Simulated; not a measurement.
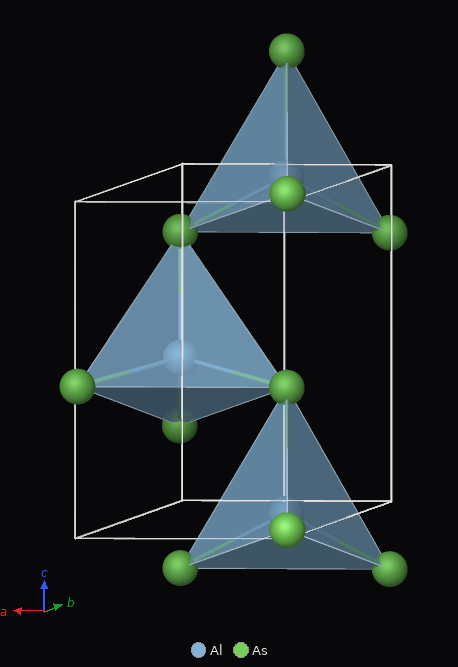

A polyhedral rendering, viewed from a general direction. Atoms at the boundary of the unit cell (the box) are drawn once for each face, edge or corner they touch. A few atoms beyond the faces are included.

AlAs, a = 4.01 Å, b = 3.99 Å, c = 6.58 Å, α = 90.00°, β = 90.00°, γ = 119.57°.

Method used: DFT, r2SCAN, plane waves, PAW. It ran with a kinetic-energy cutoff of 500 eV, a 12×12×4 sampling of the Brillouin zone, no spin polarisation.

Is it conducting or gapped at this level?

Answer. A semiconductor at this level, with a gap of 2.04 eV, indirect; the smallest direct gap is 2.25 eV.

What is the pressure at this volume?

Answer. The computed pressure is 0.0 GPa, close to zero.

Starting structure: a structure type filled with these elements by a generator (whether the compound takes this form wasn't checked). The cell was then strained or its atoms displaced on purpose. It went into a calculation with the program.

Run time: the r2SCAN single point behind this (4 atoms in its input) needed 60 s of wall time on 2 threads (processor not recorded). The program was a development build.
